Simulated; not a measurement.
## Electronic structure of MoSe in real space

```
Mo Se
1.0
     5.07723    0.00000    0.00000
     0.00000    5.07723    0.00000
     0.00000    0.00000    5.07723
Mo Se
4 4
Direct
  0.00000 0.00000 0.00000
  0.50000 0.50000 0.00000
  0.50000 0.00000 0.50000
  0.00000 0.50000 0.50000
  0.50000 0.00000 0.00000
  0.00000 0.50000 0.00000
  0.00000 0.00000 0.50000
  0.50000 0.50000 0.50000
```

Space group Fm-3m; started from the rock salt prototype, which need not be the ambient phase; computed pressure about 14 GPa in this cell; the program warned that a starting moment wasn't kept; spin-polarised, but the moments vanished.

These are results of DFT PBE, scalar-relativistic, plane waves, PAW, not measurements.

Core electrons are frozen (PAW), and the valence fields are smoothed inside the atomic spheres.

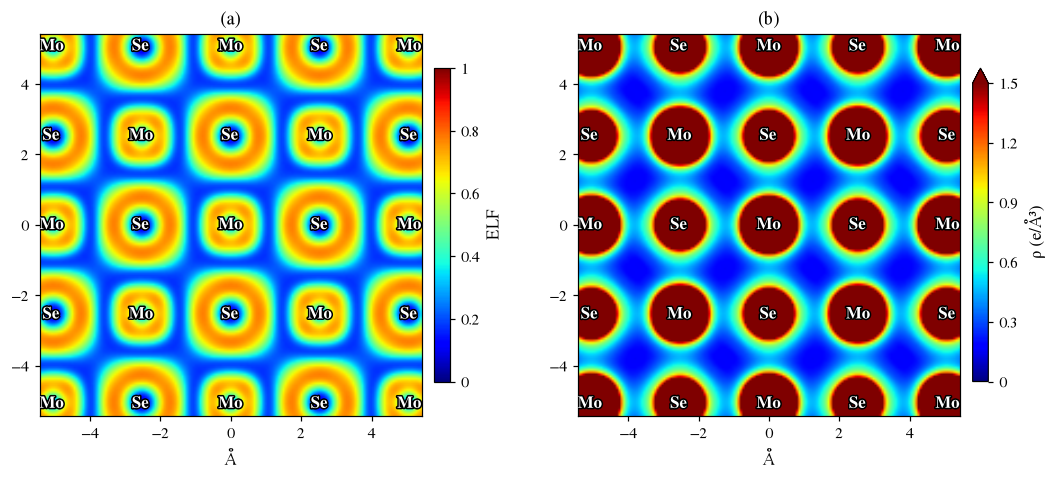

Figure 1. (a) ELF; (b) valence charge density (pseudo) on the (001) plane of the conventional cell.

Q: What do the fields say about this system?

A: The section cuts through Mo and Se sites.
Mo–Se (2.54 Å): ρ at the midpoint is about 0.46 e/Å³; the ELF is about 0.35 at the midpoint.
Between the atoms the lowest density in this plane is 0.16 e/Å³.
The features right at Mo lie inside the PAW spheres, where the map follows smoothed inner orbitals and isn't to be read closely.

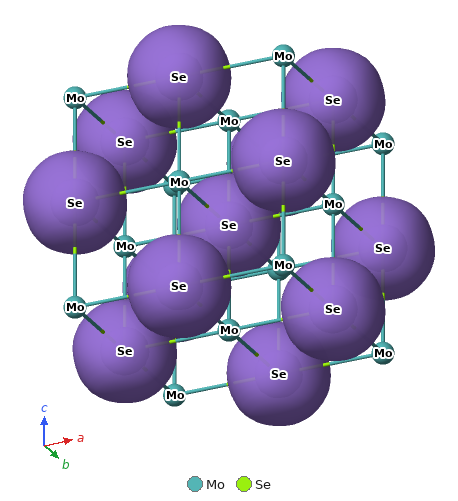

Figure 2. Isosurface of the electron localisation function at 0.6 (purple), seen at an oblique angle. Core shells and regions of very low density are left out. Sticks mark near contacts.

Q: Describe the localisation domains.

A: At this value the surface marks out four regions wrapped around Se (the valence shell of each), counted in one cell of 8 atoms. Regions shared between cells count once.

Q: Does the calculation give a band gap?

A: It has no gap at the Fermi level in this calculation; for some compounds with open d or f shells that is a failure of the functional, or of the magnetic order tried, and not a property.

Timing: the PBE single point behind this (2 atoms in its input) took 8.2 s on one thread of Intel Xeon 6975P-C (Granite Rapids), with a peak memory of 0.45 GiB. Launch command: `dft run input.yaml --threads 1 --pin off --max-ram 2560MiB --backend cpu --events-out ev --progress --plain --runs-dir out`. The host was shared, and the program was a development build.
